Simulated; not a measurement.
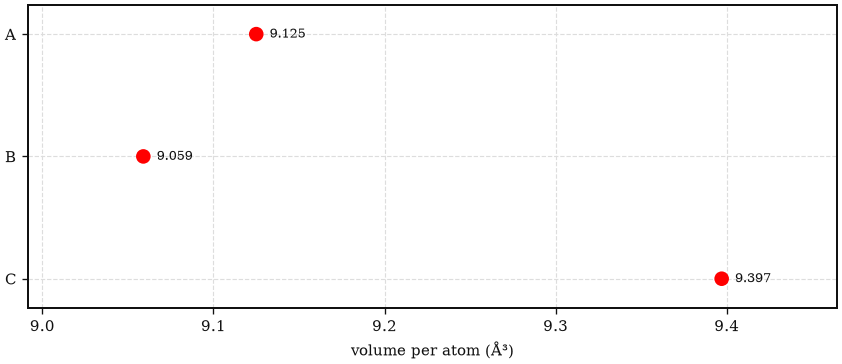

The figure shows the volume per atom by functional for AlGaO₃. The labels are replaced by letters. In alphabetical order the cases are: PBE; PBEsol; r2SCAN.

How it was computed, with an electronic-structure code: relaxed lattice of one prototype by several density functionals, zero stress, symmetry kept, spin-unpolarised plane waves.

prototype corundum host; atoms in cell 10; periodic directions 3.

> Which letter stands for which functional?

A: PBEsol (9.125 Å³); B: r2SCAN (9.059 Å³); C: PBE (9.397 Å³).

Timing: 3 timed runs behind this (inputs of 10 atoms) needed 22 to 39 s of wall time each, on 4 threads of Arm Neoverse V1. The machines were shared, so the times are rough. The program was a development build.
